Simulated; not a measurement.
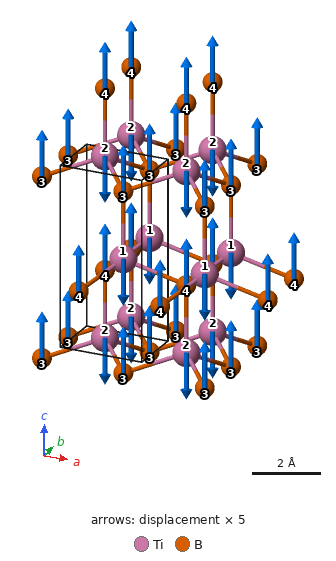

A relaxation of crystalline TiB (a generated structure, set up in P6_3mc) (coarse preliminary run). The starting structure is drawn; blue arrows show the displacements (the part carried along by the change of the cell is left out), magnified 5 times.

The picture is a ball-and-stick view of the cell of the calculation, repeated 2 × 2 × 1 with one cell outlined, seen slightly off an axis.

The calculation used an electronic-structure code, DFT PBE, scalar-relativistic, plane waves, PAW.

Input file:
```yaml
crystal:
  lattice:
    - [3.31559405, 0.0, 0.0]
    - [-1.65779702, 2.87138867, 0.0]
    - [0.0, 0.0, 5.47388365]
  atoms:
    - { symbol: Ti, position: [0.66666667, 0.33333333, 0.50068307] }
    - { symbol: Ti, position: [0.33333333, 0.66666667, 0.00068307] }
    - { symbol: B, position: [0.66666667, 0.33333333, 0.87421691] }
    - { symbol: B, position: [0.33333333, 0.66666667, 0.37421691] }
basis:
  ecutwfc: 420
kpoints:
  mp_grid: { grid: [6, 6, 4] }
hamiltonian:
  xc: pbe
scf:
  occupations: { method: gaussian, width: 0.1 }
  lower_state_search: "off"
output:
  forces: true
  stress: true
  eigenvalues: true
relax:
  adjacent_minimum: "off"
  f_tol: 0.04
  max_steps: 70
  cell: { stress_tol: 0.4 }
```

Run as
```bash
dft run input.yaml --threads 1 --pin off --max-ram 2560MiB --backend cpu --events-out ev --progress --plain --runs-dir out
```

### What did the optimiser do to the structure, and how much energy did it gain?

The largest moves relative to the cell, 0.28 Å, are those of Ti1, Ti2, B3 and B4. B3 goes along +c. By element the largest moves are B 0.28 Å, Ti 0.28 Å. Cell: a = b 3.316 → 3.862 Å (+16.5 %), c 5.474 → 4.448 Å (−18.7 %). Volume +10.2 %. Some distances before and after: Ti1–B3 3.429 → 2.224 Å, Ti1–B4 2.036 → 2.230 Å, Ti1–Ti2 3.340 → 3.149 Å, Ti1–B3 (another image) 2.045 → 2.224 Å. New near contacts form, among them: Ti1–B3 (3.43 → 2.22 Å), Ti2–B4 (3.43 → 2.22 Å). Bond angles that change, for instance: B3–Ti1–B4 109.9° → 90.0°, Ti1–B3–Ti2 109.9° → 90.0°, B4–Ti1–B4 109.1° → 120.0°. The space group (tolerance 0.01 Å) goes from P6_3mc (No. 186) to P6_3/mmc (No. 194). The energy falls by 517 meV per atom in 8 accepted moves (11 points after the start). The largest force component goes from 0.39 to 0.0002 eV/Å. Pressure: 19.94 GPa at the start and 0.23 GPa at the end. The line search rejected the trial step at point 7 of the run, counted from 0. At 2 points the geometry stayed and the basis and grid were re-selected for the new cell (energy shift of 13.5 meV per atom at most each time). Cost: 65 s on 1 thread of Intel(R) Xeon(R) Processor @ 2.50GHz (Skylake/Cascade Lake), with other jobs on the host, peak memory 0.37 GiB.
